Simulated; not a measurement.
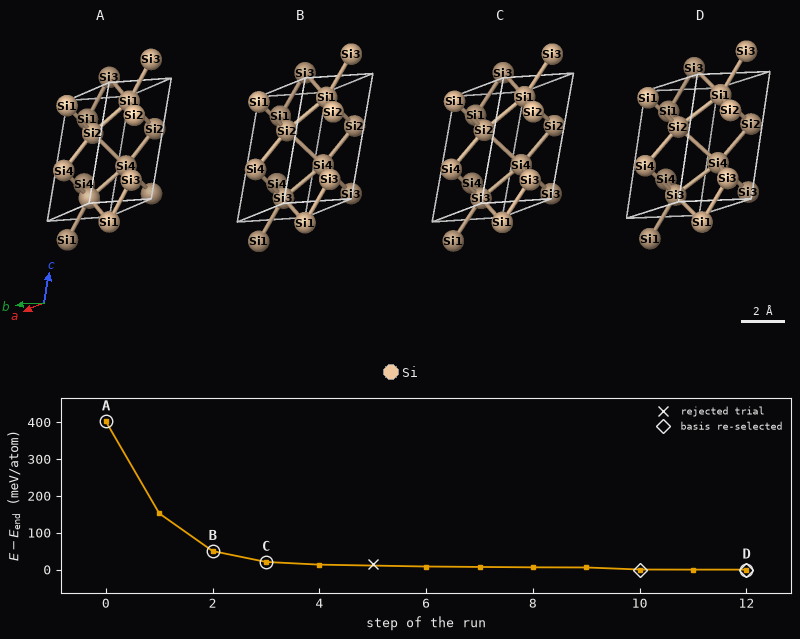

Frames of a relaxation of solid Si (a generated structure, set up in C2/c) (coarse preliminary run), marked on the history of the run. Style: ball-and-stick. Shown: the cell of the calculation, from a free direction.

These are results of DFT PBE, scalar-relativistic, plane waves, PAW, not measurements. Settings: plane-wave cutoff 420 eV; k-point mesh 6 × 6 × 4; occupations gaussian; smearing width 0.1 eV; no spin polarisation; cell and atoms relaxed; force threshold 0.04 eV/Å; at most 70 steps.

Question: What happens along the run?

Answer: The energy falls by 402 meV per atom in 9 accepted moves (12 points after the start). Largest force component: 0.47 eV/Å at the start, 0.026 eV/Å at the end. The pressure goes from 37.97 to 0.07 GPa. The line search rejected the trial step at point 5 of the run, counted from 0. The SCF was repeated twice at an unchanged geometry on a basis and grid sized afresh for the cell, which shifted the energy by 5.6 meV per atom at most. The largest moves relative to the cell, 0.023 Å, are those of Si1, Si2, Si3 and Si4. Si1 goes roughly along [3 −1 0]. The volume changes by +29.4 %, with a = b 3.182 → 3.595 Å (+13.0 %), c 5.783 → 6.085 Å (+5.2 %), α 105.3° → 102.5°, β 105.3° → 102.5°, γ 73.3° → 64.5°. Among the contacts that change: Si1–Si3 2.288 → 2.558 Å, Si1–Si2 2.288 → 2.509 Å, Si1–Si3 (another image) 2.293 → 2.467 Å, Si1–Si2 (another image) 2.282 → 2.419 Å. Among the angles between lasting bonds that change: Si1–Si2–Si4 90.0° → 98.5°, Si1–Si2–Si1 112.7° → 104.8°, Si1–Si2–Si4 87.2° → 80.8°. The space group stays C2/c (No. 15). From step 0 to 2: Si atoms move most (0.03 Å), volume +19.8 %, energy −352 meV per atom. From step 2 to 3: Si atoms move most (0.07 Å), volume +2.9 %, energy −29.5 meV per atom. From step 3 to 12: Si atoms move most (0.10 Å), volume +5.1 %, energy −20.9 meV per atom.

| step | E − E(0), meV/atom | largest force component, eV/Å | pressure, GPa | volume, Å³/atom | note |
| --- | --- | --- | --- | --- | --- |
| 0 | 0.00 | 0.4722 | 37.97 | 13.247 |  |
| 1 | -249.55 | 0.2929 | 18.00 | 14.660 |  |
| 2 | -351.72 | 0.1393 | 6.74 | 15.865 |  |
| 3 | -381.27 | 0.0332 | 3.03 | 16.319 |  |
| 4 | -388.62 | 0.0497 | -0.83 | 16.848 |  |
| 5 | -386.79 | 0.0535 | -0.08 | 16.941 | rejected |
| 6 | -393.70 | 0.0365 | -0.26 | 16.866 |  |
| 7 | -394.88 | 0.0735 | -0.08 | 16.940 |  |
| 8 | -395.87 | 0.0458 | 0.14 | 17.066 |  |
| 9 | -396.26 | 0.0262 | 0.15 | 17.051 |  |
| 10 | -401.88 | 0.0240 | 0.42 | 17.051 | same geometry, new basis |
| 11 | -402.11 | 0.0261 | 0.07 | 17.148 |  |
| 12 | -402.13 | 0.0260 | 0.07 | 17.148 | same geometry, new basis |

The PBE cell relaxation behind this (4 atoms in its input) took 28 s of wall time on one thread of Arm Neoverse V1, with a peak memory of 0.32 GiB. Launch command: `dft run input.yaml --threads 1 --pin off --max-ram 2560MiB --backend cpu --events-out ev --progress --plain --runs-dir out`. The host was shared, and the program was a development build.
